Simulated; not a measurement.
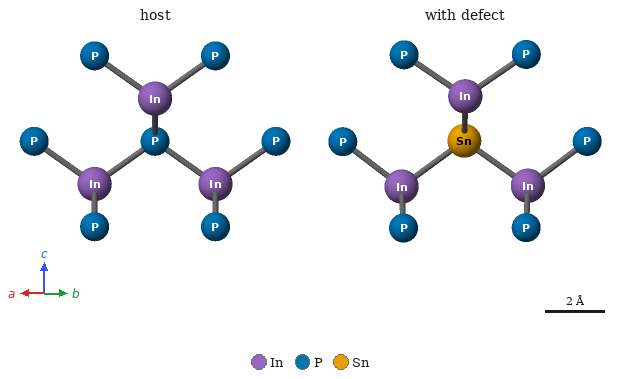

Left: perfect InP. Right: the same region with one point defect, after relaxing the atoms in a supercell of 64 sites. Style: ball-and-stick. Shown: the atoms within 4.6 Å of one point, in a slice 4.2 Å thick across the line of sight, along [110].

These are results of DFT, PBEsol, PAW, plane waves, not measurements. Settings: plane-wave cutoff 420 eV; k-point mesh 1 × 1 × 1; mesh shifted by (0.25, 0.25, 0.25); no spin polarisation. Fermi-Dirac smearing of 0.01 eV. A uniform background neutralises the charged cell. The axes drawn are those of the host's conventional cell.

**Which defect is it?**

A phosphorus atom is replaced by tin.

The charge state of the cell is −1.

**What does the relaxation do around it?**

In the host the P atom has 4 In at 2.55 Å; the Sn atom ends with 4 In at 2.67 Å. Of the host's atoms, an indium atom moves furthest from its site, by 0.14 Å.

Limits of the set-up: the cell is charged, on a uniform background, and energies carry no finite-size correction.

The PBEsol relaxation behind this (64 atoms in its input) took 8.5 s of wall time on one NVIDIA GB300 GPU, with 8 threads of Arm Neoverse V2. The machine was shared with other jobs. The program was a development build.
